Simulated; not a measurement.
Start from this file.

```
Eu S
1.0
     5.79397    0.00000    0.00000
     0.00000    5.79397    0.00000
     0.00000    0.00000    5.79397
Eu S
4 4
Direct
  0.50000 0.00000 0.00000
  0.50000 0.50000 0.50000
  0.00000 0.00000 0.50000
  0.00000 0.50000 0.00000
  0.00000 0.00000 0.00000
  0.00000 0.50000 0.50000
  0.50000 0.00000 0.50000
  0.50000 0.50000 0.00000
```

> What crystal do these data define?

The stoichiometry is EuS. It is face-centred cubic, space group Fm-3m (No. 225). This arrangement goes by the name rock salt (NaCl type). There are 8 atoms in the cell: 4 Eu, 4 S. The Eu atoms are each bonded to six S in an octahedral arrangement at 2.90 Å. About every S there are six Eu in an octahedral arrangement at 2.90 Å. The bonds build a three-dimensional framework.

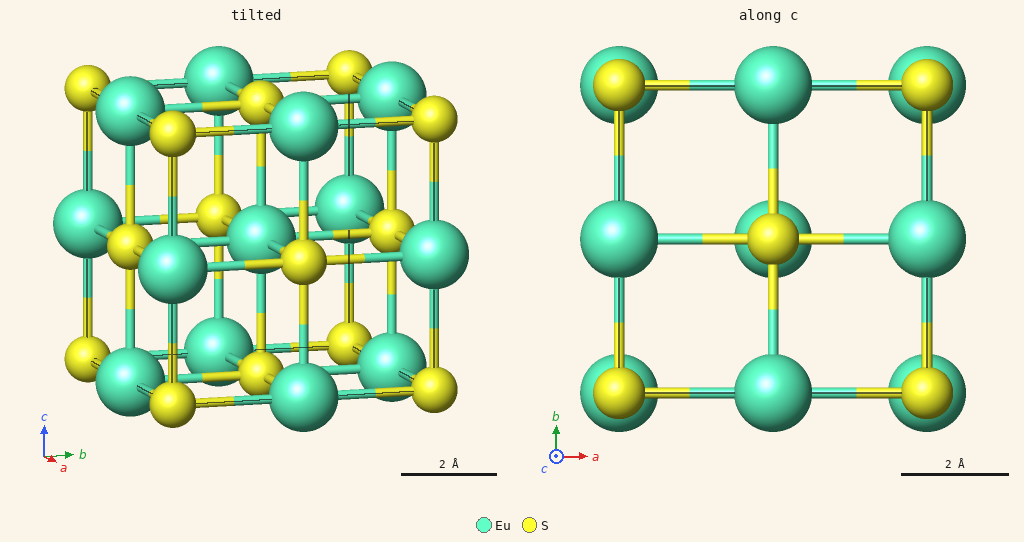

Ball-and-stick drawing of the structure, looking slightly off an axis and along the c axis. The frame is the conventional unit cell; atoms at its boundary are shown with their periodic copies.

It derives from a structure type known for this compound. The cell was then strained or its atoms displaced on purpose. The program was used for an electronic-structure calculation on it.

The r2SCAN single point behind this (2 atoms in its input) took 11 s of wall time on 2 threads of Arm Neoverse V2, with a peak memory of 0.52 GiB. Launch command: `dft run input.yaml --threads 2 --pin off --max-ram 2662MiB --backend cpu --events-out ev --progress --plain --runs-dir out`. The host was shared, so the time is rough. The program was a development build.
